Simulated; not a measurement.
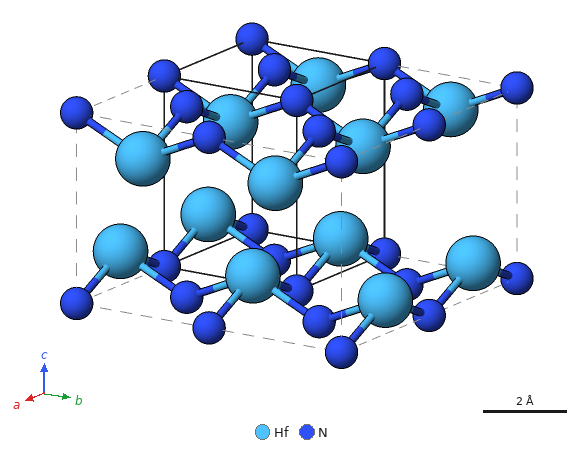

We look at a ball-and-stick model of the crystal from a general direction. Shown are 2×2×1 repeats of the conventional unit cell, one of them outlined in solid lines.

HfN, space group P4/nmm (No. 129), a = 3.86 Å, b = 3.86 Å, c = 4.82 Å, α = 90.00°, β = 90.00°, γ = 90.00°.

Calculation details: DFT LDA, scalar-relativistic, plane waves, PAW; plane waves up to 420 eV, a 10×10×8 grid in reciprocal space, Gaussian smearing of 0.05 eV, no spin polarisation.

### What is the electronic character?

No gap: in this calculation bands cross the Fermi level.

### Give the pressure and its sign.

The computed pressure is -7.9 GPa (stretched: it would shrink). The stress isn't hydrostatic: its largest component is 9.2 GPa in size.

Starting structure: a structure type filled with these elements by a generator (whether the compound takes this form wasn't checked). Earlier steps of the study, as a rule a relaxation of our own, may have changed the cell and positions, so they can lie some per cent off the listed ones. It was run through an electronic-structure code as a DFT input.

At this level of theory the run's own cell isn't at rest (stretched, at -8 GPa and forces up to 0.8 eV/Å), so its distances can differ from those at equilibrium, the more so the softer the solid.

Run time: the LDA single point behind this (4 atoms in its input) took 11 s of wall time on 2 threads of Arm Neoverse V2, with a peak memory of 0.46 GiB. Launch command: `dft run input.yaml --threads 2 --pin off --max-ram 2662MiB --backend cpu --events-out ev --progress --plain --runs-dir out`. The host was shared, and the program was a development build.
